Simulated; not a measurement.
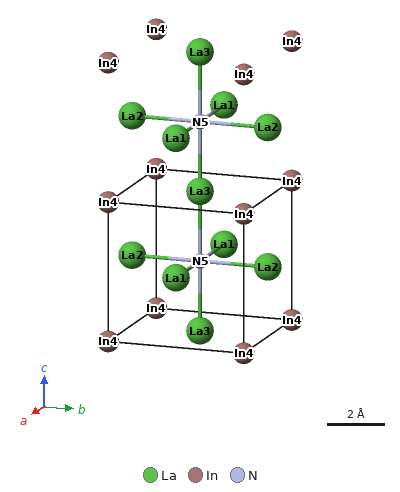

**Figure 1.** The structure as given in the input (ball-and-stick view of the cell of the calculation, repeated 1 × 1 × 2, seen slightly off an axis; atoms are numbered from 1 in the order of the input). An atom can appear more than once, as a periodic image.

# Run report: La₃InN, single-point calculation

- system: La₃InN (5 atoms in the cell)
- method: DFT, PBE, plane waves, PAW, no spin polarisation

The structure was built on a prototype by a generator; it need not be a known phase. Figures and captions count atoms from 1; the log counts them from 0 in places.

Log
```
Engine: dft, aarch64-unknown-linux-gnu
Pseudopotentials: kind: paw
Pseudopotential: La, paw, valence charge 11, recommended cutoff 420 eV (normal), La.paw
Pseudopotential: In, paw, valence charge 13, recommended cutoff 420 eV (normal), In.paw
Pseudopotential: N, paw, valence charge 5, recommended cutoff 420 eV (normal), N.paw
Functional definition: PBE
  parameter kappa = 0.804
  parameter beta = 0.06672455060314922
  exchange = pbe_x(kappa = kappa, mu = beta*pi^2/3)
  correlation = pbe_c(beta = beta)
Crystal: 5 atoms, lattice volume = 134.808 Å³
Basis set: ecut = 600 eV, 4457 PW (Γ), exchange–correlation on 90×90×90 points (8 copies of the dense FFT grid, shifted against one another)
Bands: 31, of which v1, the nominal top of the filled ones, is band 26 counted from 1 (25 counted from 0)
Symmetry: 48 space group operations
Space group: Pm-3m (ITA 221), of the structure as read, at distance tolerance 5.1e-5 Å
k-points: 20 of 216
Non-local potential: La, projectors of the file, l = 0: 3, l = 1: 2, l = 2: 2, l = 3: 3
Non-local potential: In, projectors of the file, l = 0: 2, l = 1: 2, l = 2: 2, l = 3: 2
Non-local potential: N, projectors of the file, l = 0: 2, l = 1: 2, l = 2: 1
PAW form: soft (Blöchl's): semilocal exchange-correlation on the pseudo side does not see the compensation charge
PAW one-centre angular grid: La, 590 points (default); XC on 64 Gauss nodes
PAW one-centre angular grid: In, 590 points (default); XC on 64 Gauss nodes
PAW one-centre angular grid: N, 110 points (default); XC on 64 Gauss nodes
Initial density: superposition of atomic densities (neutral atoms: chi_scale 0, normalization atom), corrected by the library's trained network
Initial wavefunctions: pseudopotential atomic-orbital guess
Functional: x = pbe(κ = 0.804, μ = 0.2195149727645171), c = pbe(β = 0.06672455060314922)
SCF iter   1: F=—  HF=-24736.474547 eV  |F-HF|=—  |Δ(HF+E_count)|=         —  Δρ=2.59e-3  dr2=1.94e-2  ethr=1.77e-3  ⟨swp⟩=5.7  Hψ=2938  notcnv=0
preconditioner: auto → Resta (q_TF=auto, 2.320 Å⁻¹)  ε∞=4.2  [insulator: Δε(μ)=0.069 eV  Ē_g=12.036 eV  σ=0.050 eV  W_gap=0.63  n_scr=26 (ndim 8)  ℏωp=21.5 eV  f_vac=0.000  D(μ)=5.16/eV (n_scr^D=32)  ε∞_Penn≈4.2]
SCF iter   2: F=—  HF=-24736.469839 eV  |F-HF|=—  |Δ(HF+E_count)|=   4.71e-3  Δρ=1.41e-3  dr2=3.47e-3  ethr=3.80e-5  ⟨swp⟩=2.5  Hψ=1260  notcnv=0  defer=16
preconditioner: auto → Kerker (q_TF=auto, 2.320 Å⁻¹)  [metal: Δε(μ)=0.040 eV  Ē_g=12.006 eV  σ=0.050 eV  W_gap=0.42  n_scr=26 (ndim 8)  ℏωp=21.5 eV  f_vac=0.000  D(μ)=5.91/eV (n_scr^D=56)]
SCF iter   3: F=—  HF=-24736.469952 eV  |F-HF|=—  |Δ(HF+E_count)|=   1.12e-4  Δρ=5.69e-4  dr2=5.36e-4  ethr=6.81e-6  ⟨swp⟩=2.0  Hψ=867  notcnv=0  defer=18
SCF iter   4: F=—  HF=-24736.470003 eV  |F-HF|=—  |Δ(HF+E_count)|=   5.11e-5  Δρ=3.17e-4  dr2=1.70e-4  ethr=1.05e-6  ⟨swp⟩=2.0  Hψ=916  notcnv=0  defer=16
SCF iter   5: F=—  HF=-24736.469994 eV  |F-HF|=—  |Δ(HF+E_count)|=   8.43e-6  Δρ=1.22e-4  dr2=3.24e-5  ethr=3.34e-7  ⟨swp⟩=2.0  Hψ=735  notcnv=0  defer=18
SCF iter   6: F=—  HF=-24736.469978 eV  |F-HF|=—  |Δ(HF+E_count)|=   1.61e-5  Δρ=2.51e-5  dr2=1.06e-6  ethr=6.36e-8  ⟨swp⟩=2.0  Hψ=735  notcnv=0  defer=16
SCF iter   7: F=-24736.469979 eV  HF=-24736.469979 eV  |F-HF|=1.11e-9  |Δ(HF+E_count)|=   2.70e-7  Δρ=6.17e-6  dr2=6.17e-8  ethr=1.96e-10  ⟨swp⟩=12.9  Hψ=4787  notcnv=0
SCF 1 converged in 7 iterations: F = -24736.469979 eV  dr2 = 6.17e-8
  greatest PAW one-centre occupation: 0.979 electrons in one spin orbital (limit 2), on the In atom at site 3 (counted from 0), in its partial waves of l = 2
```

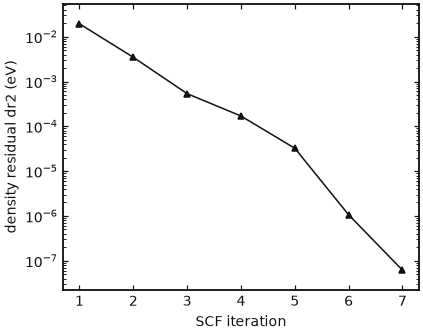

**Figure 2.** Convergence of the self-consistent field: density residual dr2 against the SCF iteration. The residual falls at every step.

```
SCF converged after 7 iterations
Free energy (F): -24736.469979 eV
Harris-Foulkes:  -24736.469979 eV  (|F-HF|=1.11e-9)
Internal energy: -24736.462204 eV  (E = F + TS)
E sigma→0 (E₀):  -24736.466091 eV
Entropy (-TS):   -0.007774 eV (-1.555 meV/atom)
Fermi energy:    11.542370 eV
--- Per-component energies (eV) ---
  E_band       = -97.301863
  E_kinetic    = 950.811112
  E_local      = -2294.783733  (includes V_loc(G=0)·N_el)
  E_nonlocal   = 697.860575
  E_hartree    = 840.284565
  E_xc         = -694.965774
  E_vxc        = -620.455772  (∫ρ·V_xc dr)
  E_paw        = -20530.098047  (= ΣΔE_a)
  E_vpaw       = -511.297856  (= ΣTr[D̂ρ^β])
  E_aug_tail   = 0.000015  (compensation charges beyond the density's cutoff)
  E_ewald      = -3705.570918
  E_smearing   = -0.007774  (= −TS)
  E_closure    = 0.000000  (closes the sum)
  Σ components = -24736.469979   (vs F -24736.469979, Δ=0.00e0)
--- Forces (eV/Å), atoms counted from 1 ---
  atom   1  La     0.00000000    -0.00000000     0.00000000
  atom   2  La    -0.00000000    -0.00000000     0.00000000
  atom   3  La     0.00000000    -0.00000000    -0.00000000
  atom   4  In    -0.00000000     0.00000000    -0.00000000
  atom   5  N      0.00000000    -0.00000000    -0.00000000
  max |Σ_I F_I| component: 1.38e-29 eV/Å
--- Stress (GPa, compression-positive) ---
        0.556648       0.000000       0.000000
        0.000000       0.556648       0.000000
        0.000000       0.000000       0.556648
  P = ⅓ Tr σ = 0.5566 GPa (5.566 kbar)
--- Band table (eV; the first three rows and the last of 20) ---
  k-point 0: bands = ["-21.2026", "-20.8980", "-20.8980", "-5.5117", "-5.5117", "-5.5117", "-4.6706", "-4.6706", "-4.6706", "-4.2615", "-4.2615", "-4.2615", "-2.1664", "-2.1664", "-2.1664", "-2.1554", "-2.1554", "-2.0650", "5.7752", "10.0345", "10.0345", "10.0345", "10.6812", "10.6812", "10.7630", "10.7630", "10.7630", "12.3607", "12.3607", "12.3607", "13.1380"]
  k-point 1: bands = ["-21.1849", "-20.9160", "-20.8977", "-5.5041", "-5.4695", "-5.4695", "-4.6923", "-4.6923", "-4.6847", "-4.4692", "-4.2975", "-4.2975", "-2.1662", "-2.1587", "-2.1587", "-2.1529", "-2.1492", "-1.7445", "5.9685", "9.4877", "9.9275", "9.9275", "10.3957", "10.8265", "10.9143", "10.9143", "10.9365", "12.2222", "12.3125", "12.3125", "13.0401"]
  k-point 2: bands = ["-21.1392", "-20.9622", "-20.8972", "-5.4681", "-5.3672", "-5.3672", "-4.8162", "-4.7575", "-4.7575", "-4.7125", "-4.3652", "-4.3652", "-2.1660", "-2.1480", "-2.1435", "-2.1435", "-2.1371", "-1.1656", "6.4479", "8.5168", "9.5902", "9.8193", "9.8193", "10.9202", "10.9202", "10.9754", "11.6029", "12.4752", "12.6193", "12.6193", "12.8068"]
  k-point 19: bands = ["-20.9956", "-20.9956", "-20.9956", "-6.8347", "-5.3536", "-5.3536", "-5.3536", "-4.2661", "-4.2661", "-4.2661", "-4.2048", "-4.2048", "-2.1653", "-2.1653", "-2.1653", "-2.1426", "-2.1426", "0.4409", "6.2936", "7.4160", "7.4160", "7.4160", "11.7588", "11.7588", "11.7588", "12.3588", "12.3588", "12.3588", "12.9795", "12.9795", "12.9795"]
```

File rho_z.tsv
```
# z_ang	rho[e/angstrom^3]
# format = dft-planar-average/11
# lattice	5.127501060	0.000000000	0.000000000
# lattice	0.000000000	5.127501060	0.000000000
# lattice	0.000000000	0.000000000	5.127501060
# sites	5
# site	57	0.000000000	2.563750530	2.563750530
# site	57	2.563750530	0.000000000	2.563750530
# site	57	2.563750530	2.563750530	0.000000000
# site	49	0.000000000	0.000000000	0.000000000
# site	7	2.563750530	2.563750530	2.563750530
0.000000	6.985661e-1
0.113944	6.774616e-1
0.227889	6.196117e-1
0.341833	5.382715e-1
0.455778	4.481928e-1
0.569722	3.612572e-1
0.683667	2.853559e-1
0.797611	2.246193e-1
0.911556	1.799845e-1
1.025500	1.504074e-1
1.139445	1.344306e-1
1.253389	1.312164e-1
1.367334	1.409219e-1
1.481278	1.648759e-1
1.595223	2.048116e-1
1.709167	2.609098e-1
1.823111	3.298616e-1
1.937056	4.049652e-1
2.051000	4.787817e-1
2.164945	5.448988e-1
2.278889	5.977467e-1
2.392834	6.333894e-1
2.506778	6.508201e-1
2.620723	6.508201e-1
2.734667	6.333894e-1
2.848612	5.977467e-1
2.962556	5.448988e-1
3.076501	4.787817e-1
3.190445	4.049652e-1
3.304390	3.298616e-1
3.418334	2.609098e-1
3.532279	2.048116e-1
3.646223	1.648759e-1
3.760167	1.409219e-1
3.874112	1.312164e-1
3.988056	1.344306e-1
4.102001	1.504074e-1
4.215945	1.799845e-1
4.329890	2.246193e-1
4.443834	2.853559e-1
4.557779	3.612572e-1
4.671723	4.481928e-1
4.785668	5.382715e-1
4.899612	6.196117e-1
5.013557	6.774616e-1
```

File v_z.tsv
```
# z_ang	v_es[eV]	v_tot[eV]
# format = dft-planar-average/11
# xc	pbe
# density_cutoff_ev	2400
# datasets	La=:simpson_from_first_knot:soft	In=:simpson_from_first_knot:soft	N=:simpson_from_first_knot:soft
# lattice	5.127501060	0.000000000	0.000000000
# lattice	0.000000000	5.127501060	0.000000000
# lattice	0.000000000	0.000000000	5.127501060
# sites	5
# site	57	0.000000000	2.563750530	2.563750530
# site	57	2.563750530	0.000000000	2.563750530
# site	57	2.563750530	2.563750530	0.000000000
# site	49	0.000000000	0.000000000	0.000000000
# site	7	2.563750530	2.563750530	2.563750530
0.000000	2.531149e0	-8.865009e0
0.113944	2.601942e0	-8.738366e0
0.227889	2.861327e0	-8.316073e0
0.341833	3.399132e0	-7.505795e0
0.455778	4.272834e0	-6.253307e0
0.569722	5.461287e0	-4.596093e0
0.683667	6.857324e0	-2.680642e0
0.797611	8.268295e0	-7.595044e-1
0.911556	9.474019e0	8.997010e-1
1.025500	1.029364e1	2.073405e0
1.139445	1.071115e1	2.695187e0
1.253389	1.079876e1	2.750389e0
1.367334	1.057508e1	2.309315e0
1.481278	1.001734e1	1.447466e0
1.595223	9.066054e0	4.403983e-2
1.709167	7.661499e0	-1.923799e0
1.823111	5.877568e0	-4.318149e0
1.937056	3.864348e0	-6.943964e0
2.051000	1.876337e0	-9.468973e0
2.164945	1.870356e-1	-1.159279e1
2.278889	-1.044339e0	-1.313046e1
2.392834	-1.779596e0	-1.406524e1
2.506778	-2.095638e0	-1.447962e1
2.620723	-2.095638e0	-1.447962e1
2.734667	-1.779596e0	-1.406524e1
2.848612	-1.044339e0	-1.313046e1
2.962556	1.870356e-1	-1.159279e1
3.076501	1.876337e0	-9.468973e0
3.190445	3.864348e0	-6.943964e0
3.304390	5.877568e0	-4.318149e0
3.418334	7.661499e0	-1.923799e0
3.532279	9.066054e0	4.403983e-2
3.646223	1.001734e1	1.447466e0
3.760167	1.057508e1	2.309315e0
3.874112	1.079876e1	2.750389e0
3.988056	1.071115e1	2.695187e0
4.102001	1.029364e1	2.073405e0
4.215945	9.474019e0	8.997010e-1
4.329890	8.268295e0	-7.595044e-1
4.443834	6.857324e0	-2.680642e0
4.557779	5.461287e0	-4.596093e0
4.671723	4.272834e0	-6.253307e0
4.785668	3.399132e0	-7.505795e0
4.899612	2.861327e0	-8.316073e0
5.013557	2.601942e0	-8.738366e0
```

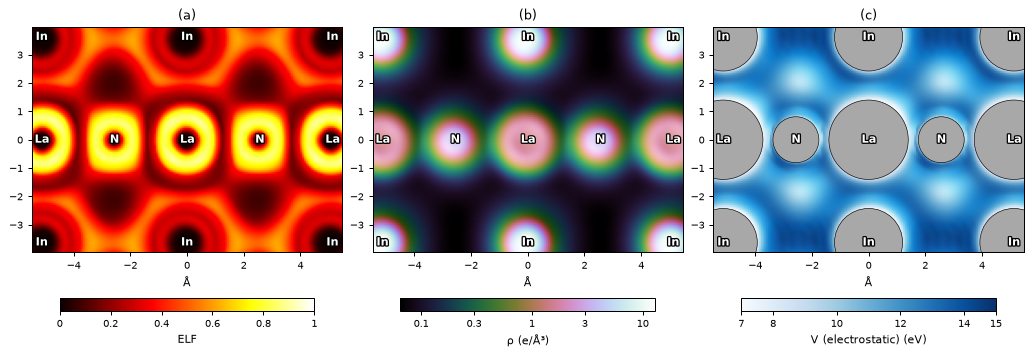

**Figure 3.** (a) ELF; (b) valence charge density (pseudo); (c) electrostatic potential energy of an electron on the (011̄) plane of the conventional cell. Grey discs, where drawn, cover atomic cores. Atoms in the plane: La, In and N. La–N (2.56 Å): ρ is about 0.36 e/Å³ halfway; the ELF is about 0.20 at the midpoint; no shared pair; the contact is polar. La–In (3.63 Å): ρ is about 0.11 e/Å³ halfway; the ELF is about 0.25 at the midpoint and 0.15 at its lowest between the atoms; no shared electron pair. Away from the nuclei the density in this plane falls to 0.07 e/Å³ at its lowest. The strong features right at La lie inside the PAW spheres (semicore, d or f shells) and say nothing about bonding. Outside the cores the potential energy rises away from the atoms and is highest about 2.0 Å from the nearest atoms; outside the discs it spans about 7 eV, and its zero is arbitrary. The fields are those of the smooth PAW valence density.

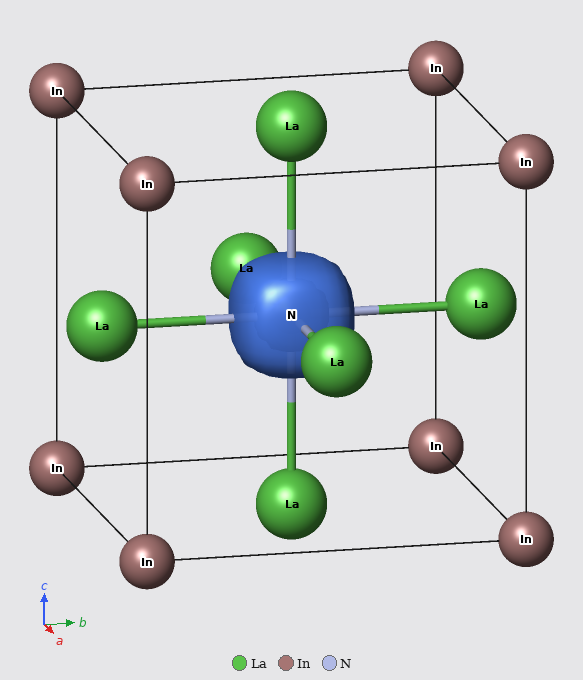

**Figure 4.** Isosurface of the electron localisation function at 0.75 (blue), seen slightly off an axis. Core shells and regions of very low density are left out. Sticks mark near contacts. The outline is the cell set on symmetry axes. Values along some short contacts: La–N (2.56 Å): the ELF is about 0.20 at the midpoint; no shared pair; the contact is polar. La–In (3.63 Å): the ELF is about 0.25 at the midpoint and 0.15 at its lowest between the atoms (no localised pair between them).

This output came from the following input.

The input
```yaml
crystal:
  lattice:
    - [5.1275010596, 0.0, 0.0]
    - [0.0, 5.1275010596, 0.0]
    - [0.0, 0.0, 5.1275010596]
  atoms:
    - { symbol: La, position: [0.0, 0.5, 0.5] }
    - { symbol: La, position: [0.5, 0.0, 0.5] }
    - { symbol: La, position: [0.5, 0.5, 0.0] }
    - { symbol: In, position: [0.0, 0.0, 0.0] }
    - { symbol: "N", position: [0.5, 0.5, 0.5] }
basis:
  ecutwfc: "600 eV"
  ecutrho_ratio: 4
kpoints:
  mp_grid: { grid: [6, 6, 6] }
hamiltonian:
  xc: pbe
scf:
  occupations: { method: gaussian, width: 0.05 }
output:
  forces: true
  stress: true
  write_density: true
  write_potential: true
  elf: true
  volumetric_format: npy
```

Run as:
```bash
dft run input.yaml --threads 8 --pin off --max-ram 12288MiB --backend cpu --events-out ev --progress --plain --runs-dir out
```

Summary

| quantity | value |
| --- | --- |
| outcome | converged |
| space group (tolerance 0.01 Å) | Pm-3m (221) |
| electrons treated | 51 |
| free energy | −24736.4700 eV |
| Fermi energy | 11.542 eV |
| pressure | 0.56 GPa |
| largest force (length of the vector) | under 0.001 eV/Å |
| hardware | 8 threads of Arm Neoverse V1, 24 GiB of memory available, shared host |
| wall time | 2 s (CPU time 14 s) |
| peak memory | 0.86 GiB |

Remarks

Settings noted for this run: basis.ecutwfc = "600 eV". The cell holds an odd number of electrons but the run has no spin polarisation.
